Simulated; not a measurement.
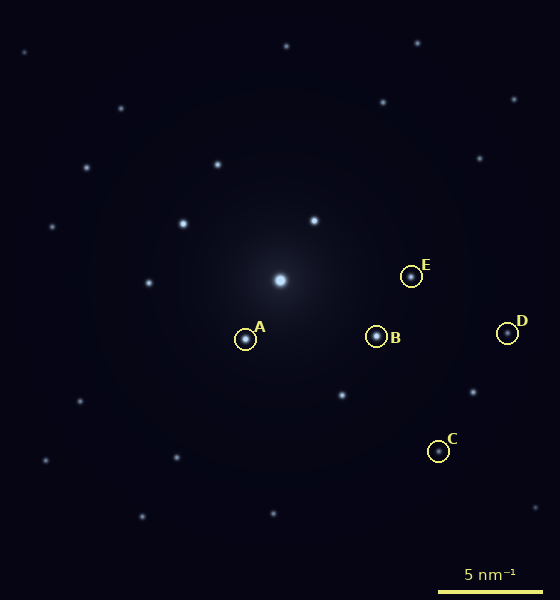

Computed electron diffraction pattern, 200 kV, single scattering only, B = 0.5 Å². The zone axis points towards the electron source and the pattern is seen from the source side.

Crystal: Cu, space group Fd-3m (No. 227), a = 5.25 Å. Structure: coordinates from a relaxation with the program, DFT, r2SCAN, plane waves (500 eV) with PAW, scalar-relativistic; the starting structure was generated, so it need not be a known form of this composition.

Spot A is indexed -1 1 1 and spot B 0 -2 2.

Give hkl for C, D, E.

C = A + 2B = -1 -3 5 (d = 0.887 Å). D = −A + 2B = 1 -5 3 (d = 0.887 Å). E = −A + B = 1 -3 1 (d = 1.583 Å).

Which zone axis is this?

The cross product of A and B is parallel to [211]; every spot obeys hu + kv + lw = 0.

Run time: the r2SCAN relaxation behind this (2 atoms in its input) took 55 s on one thread of Intel Xeon Platinum 8259CL (Skylake/Cascade Lake). The host was shared with other jobs. The program was a development build.
